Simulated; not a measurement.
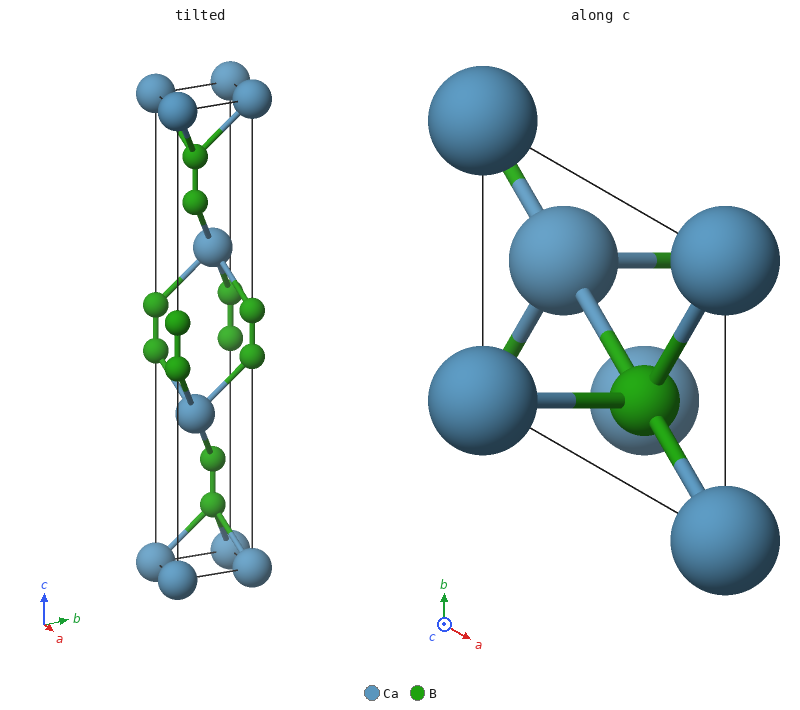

Ball-and-stick drawing of the structure, looking slightly off an axis and along the c axis. The outline marks the conventional unit cell. Cell: a = 3.46 Å, b = 3.46 Å, c = 16.33 Å, α = 90.00°, β = 90.00°, γ = 120.00°.

The cell started as a structure type filled with these elements by a generator (whether the compound takes this form wasn't checked). Earlier steps of the study may have refined or changed the cell and positions. The program was used for an electronic-structure calculation on it.

In words:

Answer. The material is CaB2. The atoms follow space group R-3m (No. 166); the Bravais lattice is rhombohedral (trigonal R). The cell comprises 3 formula units: 3 Ca, 6 B. Each Ca has six B in a distorted octahedral arrangement at about 2.8 Å. About every B there are three Ca and one B (about 2.8 Å to Ca, 1.6 Å to B). The bonds build a three-dimensional framework.

The numbers come from DFT PBE, scalar-relativistic, plane waves, PAW, using a 420 eV plane-wave basis, k-points about 0.14 Å⁻¹ apart, Gaussian smearing of 0.1 eV, no spin polarisation.

Is it conducting or gapped at this level?

Answer. No gap: in this calculation bands cross the Fermi level.

How charged are the atoms, by the Bader scheme?

Answer. Ca +1.32 e; B -0.66 e.

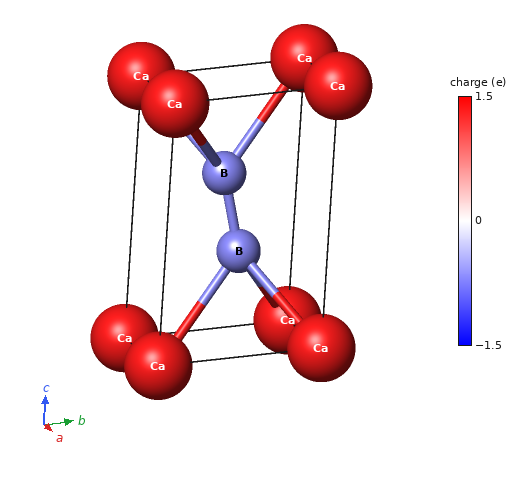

The atoms coloured by those charges. The run's cell of 3 atoms is drawn in a reduced setting, so axes and origin can differ from the first picture.

Do the forces and the stress vanish for this geometry?

Answer. Yes. The largest force is 0.01 eV/Å. The pressure is 0.0 GPa, close to zero.

The PBE single point behind this (3 atoms in its input) took 62 s (wall time) on one thread of Arm Neoverse V1, with a peak memory of 0.57 GiB. Command: `dft run input.yaml --threads 1 --pin off --max-ram 2048MiB --backend cpu --events-out ev --progress --plain --runs-dir out`. The host was shared, and the program was a development build.
